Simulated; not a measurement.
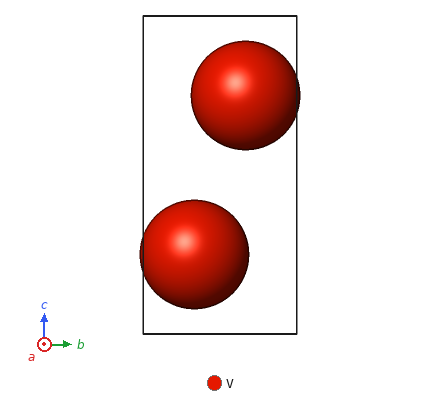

The structure, seen along [100]; the drawing may span several cells.

Given this structure, the end point of a relaxation with the program, DFT PBE, scalar-relativistic, plane waves, PAW; the starting structure was generated, so it need not be a known form of this composition, written in its standard cell:

```cif
data_structure
_symmetry_space_group_name_H-M 'P6_3/mmc'
_symmetry_Int_Tables_number 194
_cell_length_a 2.6099
_cell_length_b 2.6099
_cell_length_c 4.6887
_cell_angle_alpha 90.000
_cell_angle_beta 90.000
_cell_angle_gamma 120.000
_cell_volume 27.66
loop_
_atom_site_label
_atom_site_type_symbol
_atom_site_symmetry_multiplicity
_atom_site_Wyckoff_symbol
_atom_site_fract_x
_atom_site_fract_y
_atom_site_fract_z
_atom_site_occupancy
V1 V 2 d 0.33333 0.66667 0.75000 1
```

Question: Predict the [100] zone-axis pattern (200 kV, kinematic, B = 0.5 Å²).

Answer: The spots form a rectangular net whose two shortest vectors correspond to d = 4.69 Å and 2.26 Å, 90.0° apart. They are 0 0 1 (itself extinct) and 0 1 0. The pattern has symmetry 2mm. A screw axis and a glide plane both extinguish reflections such as 0 0 1, 0 0 3, 0 0 5; reflections such as 0 3 -3 are allowed by the space group but vanish because the atoms sit on special positions.

Strongest reflections with d > 0.82 Å, one of each family (|F|² from tabulated Gaussian fits of the electron scattering factors, times a small damping for the curvature of the Ewald sphere):

```csv
hkl,d (Å),I (strongest = 100)
0 0 2,2.344,100
0 1 1,2.036,56
0 1 0,2.260,23
0 0 4,1.172,19
0 1 3,1.286,19
0 2 1,1.099,12
```

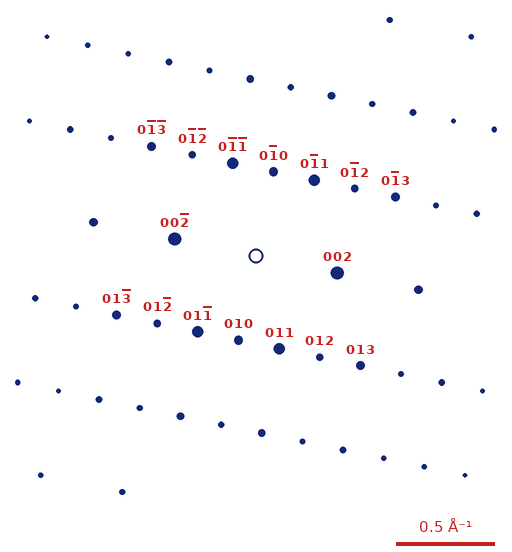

Calculated pattern, seen from the source side with [100] pointing towards the source.

Run time: the PBE cell relaxation behind this (2 atoms in its input) took 1.7 min on 2 threads (processor not recorded). The program was a development build.
